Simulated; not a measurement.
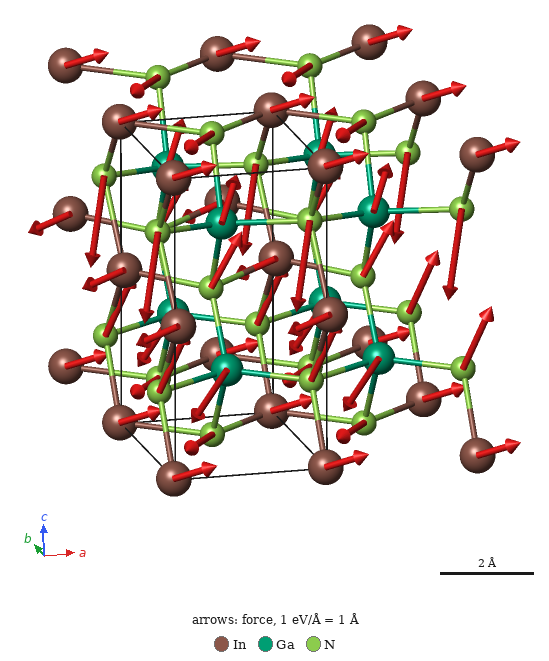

Starting geometry of solid InGaN2 (a generated structure, set up in P1) (coarse preliminary run) with the computed forces as red arrows. Style: ball-and-stick. Shown: the cell of the calculation, repeated 2 × 2 × 1 with one cell outlined, slightly off an axis.

The calculation used DFT PBE, scalar-relativistic, plane waves, PAW. Set-up: plane-wave cutoff 420 eV; k-point mesh 6 × 4 × 4; occupations gaussian; smearing width 0.2 eV; no spin polarisation; cell and atoms relaxed; force threshold 0.025 eV/Å; at most 60 steps.

What follows when this structure is relaxed?

Answer. It isn't relaxed: the largest force vector, on an N atom, is 2.07 eV/Å. The atoms end up moving mostly along the starting forces (cosine between the two patterns 0.86). An N atom moves most relative to the cell: 0.14 Å roughly along [1 0 −2]. Largest moves by element: N 0.14 Å, In 0.10 Å, Ga 0.08 Å. The drawn cell changes at constant volume: a 3.370 → 3.377 Å (+0.2 %), b 4.861 → 4.839 Å (−0.5 %), c 6.739 → 6.756 Å (+0.2 %), α 89.8° → 90.0°, β 88.9° → 89.9°, γ 91.4° → 90.0°. Among the contacts that change: In–N 2.313 → 2.163 Å, Ga–N 2.120 → 1.998 Å, In–N 2.062 → 2.163 Å, In–N 2.250 → 2.163 Å. Among the angles between lasting bonds that change: In–N–Ga 117.9° → 109.5°, N–In–N 104.8° → 112.9°, In–N–Ga 102.0° → 109.4°. The space group (tolerance 0.01 Å) goes from P1 (No. 1) to P-4m2 (No. 115). The energy falls by 66.6 meV per atom in 3 accepted moves (4 points after the start). Largest force component: 2 eV/Å at the start, 0.0093 eV/Å at the end. The pressure goes from 1.35 to −0.02 GPa. At 1 point the geometry stayed and the basis and grid were re-selected for the new cell (energy shift of 0.1 meV per atom at most each time). The run took 2.5 min on 1 thread of Arm Neoverse V1, on a shared host, peak memory 0.47 GiB.
